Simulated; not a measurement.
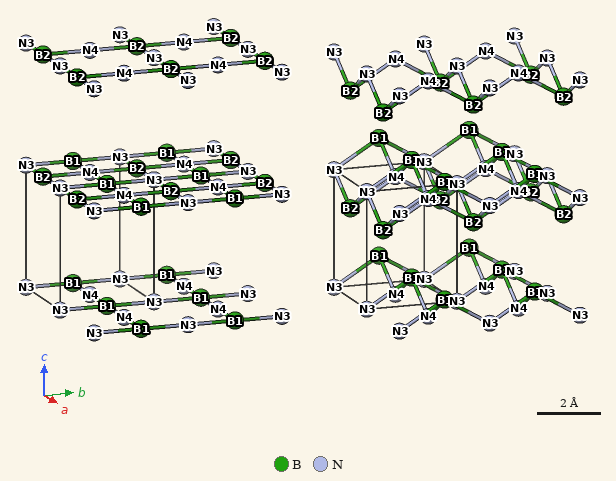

Two geometries of crystalline BN (built on the litharge_129 type) (coarse preliminary run), drawn at one scale. One is the start of a relaxation, the other its converged end. The picture is a ball-and-stick view of the cell of the calculation, repeated 2 × 2 × 2 with one cell outlined, seen slightly off an axis.

Theory: DFT PBE, scalar-relativistic, plane waves, PAW. (plane-wave cutoff 420 eV; k-point mesh 6 × 6 × 4; occupations gaussian; smearing width 0.1 eV; no spin polarisation; cell and atoms relaxed; force threshold 0.04 eV/Å; at most 70 steps)

Which one is relaxed?

Answer. The left one is the relaxed one. Case: litharge type (P4/nmm, No. 129). After 10 accepted moves (12 points after the start) the energy has fallen by 4.255 eV per cell of the calculation. The largest force component goes from 4.6 to 0.0019 eV/Å. Pressure: −23.79 GPa at the start and 0.03 GPa at the end. The SCF was repeated twice at an unchanged geometry on a basis and grid sized afresh for the cell, which shifted the energy by 19.1 meV per cell of the calculation at most. The largest moves relative to the cell, 0.95 Å, are those of B1 and B2. B2 goes along +c. N stays in place. Cell: a = b 3.096 → 3.222 Å (+4.1 %), c 3.912 → 4.059 Å (+3.8 %). Volume +12.4 %. Some distances before and after: B1–B2 2.859 → 2.278 Å, B1–N3 1.800 → 1.611 Å. Bond angles that change, for instance: N3–B1–N3 118.6° → 180.0°, B1–N3–B1 118.6° → 180.0°, B1–N3–B2 105.1° → 90.0°. The space group (tolerance 0.01 Å) goes from P4/nmm (No. 129) to P4/mmm (No. 123). The run took 16 s on 1 thread of Arm Neoverse V1 (shared host), peak memory 0.29 GiB.

Limits of the set-up: the k-point mesh may be coarse for a cell with partly filled bands.
